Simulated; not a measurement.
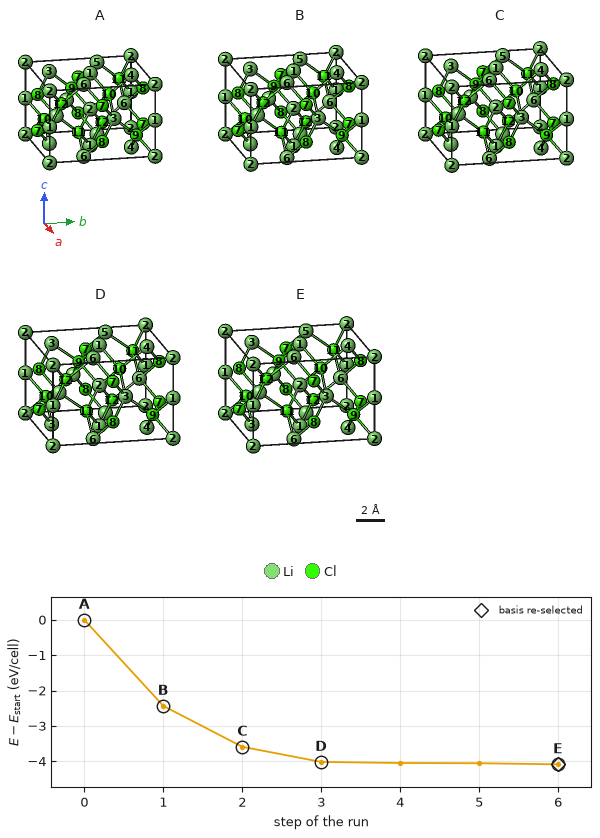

Frames of a relaxation of crystalline LiCl (a generated structure, set up in I-4c2) (coarse preliminary run), marked on the history of the run. Style: ball-and-stick. Shown: the conventional cell (2 times the calculation's cell), slightly off an axis. Lengths and directions refer to the drawn axes.

Theory: DFT PBE, scalar-relativistic, plane waves, PAW.

Input file:
```yaml
crystal:
  lattice:
    - [-3.98744689, 3.98744689, 2.75566582]
    - [3.98744689, -3.98744689, 2.75566582]
    - [3.98744689, 3.98744689, -2.75566582]
  atoms:
    - { symbol: Li, position: [0.5, 0.5, 0.0] }
    - { symbol: Li, position: [0.0, 0.0, 0.0] }
    - { symbol: Li, position: [0.85566796, 0.35566796, 0.21133591] }
    - { symbol: Li, position: [0.14433204, 0.64433204, 0.78866409] }
    - { symbol: Li, position: [0.35566796, 0.14433204, 0.5] }
    - { symbol: Li, position: [0.64433204, 0.85566796, 0.5] }
    - { symbol: Cl, position: [0.75, 0.25, 0.5] }
    - { symbol: Cl, position: [0.25, 0.75, 0.5] }
    - { symbol: Cl, position: [0.89433204, 0.60566796, 0.0] }
    - { symbol: Cl, position: [0.60566796, 0.89433204, 0.0] }
    - { symbol: Cl, position: [0.39433204, 0.39433204, 0.28866409] }
    - { symbol: Cl, position: [0.10566796, 0.10566796, 0.71133591] }
basis:
  ecutwfc: 420
kpoints:
  mp_grid: { grid: [4, 4, 4] }
hamiltonian:
  xc: pbe
scf:
  occupations: { method: gaussian, width: 0.1 }
  lower_state_search: "off"
output:
  forces: true
  stress: true
  eigenvalues: true
relax:
  adjacent_minimum: "off"
  f_tol: 0.04
  max_steps: 70
  cell: { stress_tol: 0.4 }
```

Run as
```bash
dft run input.yaml --threads 1 --pin off --max-ram 2560MiB --backend cpu --events-out ev --progress --plain --runs-dir out
```

> Describe the path.

After 5 accepted moves (6 points after the start) the energy has fallen by 4.086 eV per cell of the calculation. Largest force component: 0.073 eV/Å at the start, 0.0028 eV/Å at the end. The pressure goes from 21.15 to 0.20 GPa. The SCF was repeated once at an unchanged geometry on a basis and grid sized afresh for the cell, which shifted the energy by 31.4 meV per cell of the calculation at most. The largest moves relative to the cell, 0.13 Å, are those of Li3, Li4, Li5 and Li6. Li3 goes along [1 −1 0]. Largest moves by element: Li 0.13 Å, Cl 0.06 Å. The volume changes by +50.3 %, with a = b 7.975 → 9.164 Å (+14.9 %), c 5.511 → 6.274 Å (+13.8 %). Near-neighbour distances that change, for instance: Li3–Cl10 2.177 → 2.598 Å, Cl7–Cl8 2.756 → 3.137 Å, Li1–Cl10 2.133 → 2.396 Å, Li3–Cl7 2.133 → 2.343 Å. Among the angles between lasting bonds that change: Cl11–Li6–Cl12 113.6° → 109.5°, Cl7–Li6–Cl8 80.5° → 84.1°, Li3–Cl7–Li4 99.5° → 95.9°. The space group stays I-4c2 (No. 120). Energy changes below include the shifts from bases selected anew. From step 0 to 1: Li atoms move most (0.03 Å), volume +14.7 %, energy −2.433 eV per cell of the calculation. From step 1 to 2: Li atoms move most (0.03 Å), volume +12.4 %, energy −1.156 eV per cell of the calculation. From step 2 to 3: Li atoms move most (0.07 Å), volume +12.6 %, energy −0.429 eV per cell of the calculation. From step 3 to 6: Cl atoms move most (0.02 Å), volume +3.5 %, energy −68.3 meV per cell of the calculation.

Timing: the PBE cell relaxation behind this (12 atoms in its input) took 55 s (wall time) on one thread of Arm Neoverse V2, with a peak memory of 0.46 GiB. The host was shared, so the time is rough. The program was a development build.
